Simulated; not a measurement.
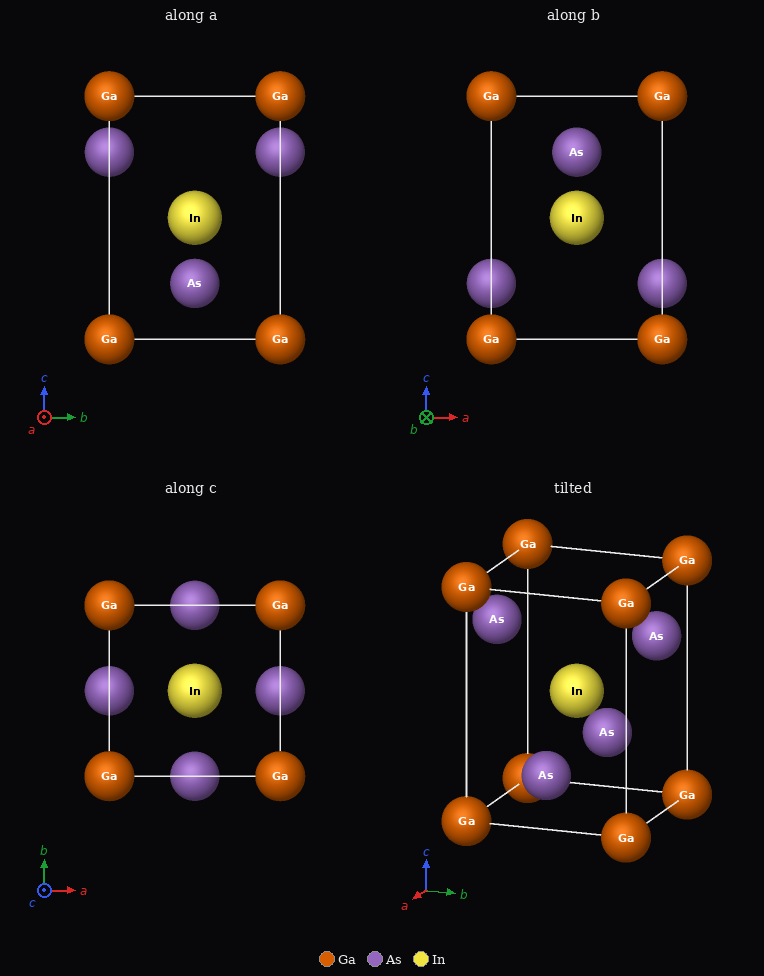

Crystal structure, spheres-only style, seen along the a axis, along the b axis, along the c axis and slightly off an axis. The parallelepiped is the conventional unit cell.

Lattice parameters: a = 4.1560 Å, b = 4.1560 Å, c = 5.9135 Å, α = 90.000°, β = 90.000°, γ = 90.000°.

### Turn the picture into a CIF in P1 with every atom of the cell, with free fractional coordinates to two decimals.

```cif
data_structure
_symmetry_space_group_name_H-M 'P 1'
_symmetry_Int_Tables_number 1
_cell_length_a 4.1560
_cell_length_b 4.1560
_cell_length_c 5.9135
_cell_angle_alpha 90.000
_cell_angle_beta 90.000
_cell_angle_gamma 90.000
_cell_volume 102.14
loop_
_atom_site_label
_atom_site_type_symbol
_atom_site_fract_x
_atom_site_fract_y
_atom_site_fract_z
_atom_site_occupancy
Ga1 Ga 0.00 0.00 0.00 1
As1 As 0.00 0.50 0.23 1
In1 In 0.50 0.50 0.50 1
As2 As 0.50 0.00 0.77 1
```

Provenance: a structure type filled with these elements by a generator (whether the compound takes this form wasn't checked). Earlier steps of the study may have refined or changed the cell and positions. The program was used for an electronic-structure calculation on it.

The HSE06 single point behind this (4 atoms in its input) took 24 s (wall time) on 4 threads of Arm Neoverse V1, with a peak memory of 1.4 GiB. Launch command: `dft run input.yaml --threads 4 --pin off --max-ram 3686MiB --backend cpu --events-out ev --progress --plain --runs-dir out`. The host was shared, so the time is rough. The program was a development build.
